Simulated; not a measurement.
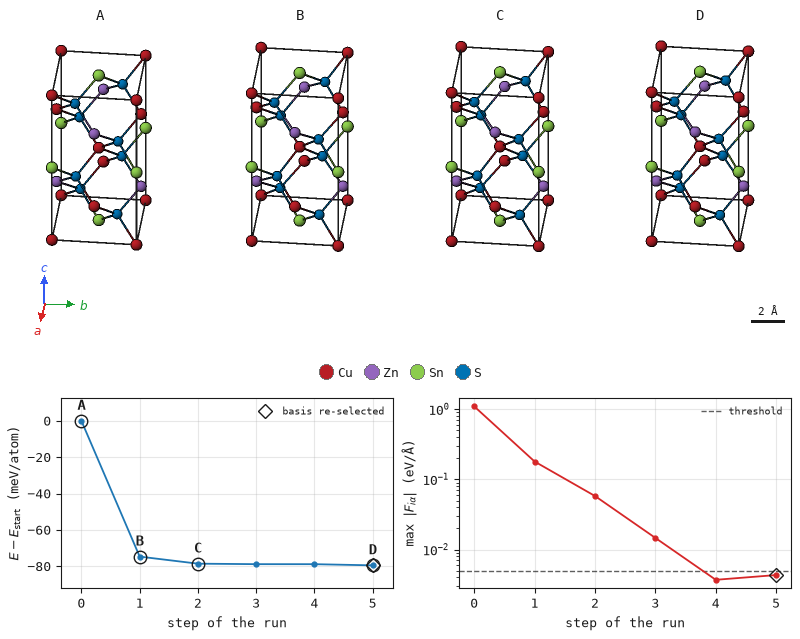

Frames of a relaxation of solid ZnCu$_{2}$SnS$_{4}$ (built on the kesterite type), marked on the history of the run. The picture is a ball-and-stick view of the conventional cell (2 times the calculation's cell), seen from a free direction. Lengths and directions refer to the drawn axes.

Method: DFT, PBE, plane waves, PAW. Settings: plane-wave cutoff 420 eV; k-point mesh 6 × 6 × 6; occupations fermi dirac; smearing width 0.02 eV; no spin polarisation; cell and atoms relaxed; force threshold 0.005 eV/Å.

> Describe the path.

The largest moves relative to the cell, 0.097 Å, are those of S atoms. Zn and Cu and Sn stay in place. The drawn cell changes as follows: a = b 5.305 → 5.468 Å (+3.1 %), c 10.610 → 10.935 Å (+3.1 %); the volume changes by +9.5 %. Among the contacts that change: S–Sn 2.316 → 2.473 Å, Cu–S 2.248 → 2.317 Å, S–Zn 2.310 → 2.368 Å, Cu–S 2.316 → 2.320 Å. Bond angles that change, for instance: S–Cu–S 108.2° → 104.8°, Cu–S–Sn 110.5° → 107.6°, Cu–S–Zn 108.4° → 111.1°. The space group stays I-4 (No. 82). After 4 accepted moves (5 points after the start) the energy has fallen by 79.5 meV per atom. Largest force component: 1.1 eV/Å at the start, 0.0043 eV/Å at the end. Pressure: 9.61 GPa at the start and −0.01 GPa at the end. The SCF was repeated once at an unchanged geometry on a basis and grid sized afresh for the cell, which shifted the energy by 0.6 meV per atom at most. The run took 47 s on 4 threads of Arm Neoverse V1, with other jobs on the host, peak memory 0.67 GiB. Energy changes below include the shifts from bases selected anew. From step 0 to 1: S atoms move most (0.08 Å), volume +6.9 %, energy −74.7 meV per atom. From step 1 to 2: S atoms move most (0.02 Å), volume +1.9 %, energy −3.9 meV per atom. From step 2 to 5: volume +0.6 %, energy −0.9 meV per atom.

```
step  E − E(0), meV/atom  largest force component, eV/Å  pressure, GPa  volume, Å³/atom                      note
   0                0.00                         1.0958           9.61           18.660                          
   1              -74.66                         0.1796           1.88           19.946                          
   2              -78.55                         0.0579           0.43           20.316                          
   3              -78.81                         0.0146           0.00           20.438                          
   4              -78.82                         0.0037           0.00           20.438                          
   5              -79.47                         0.0043          -0.01           20.438  same geometry, new basis
```
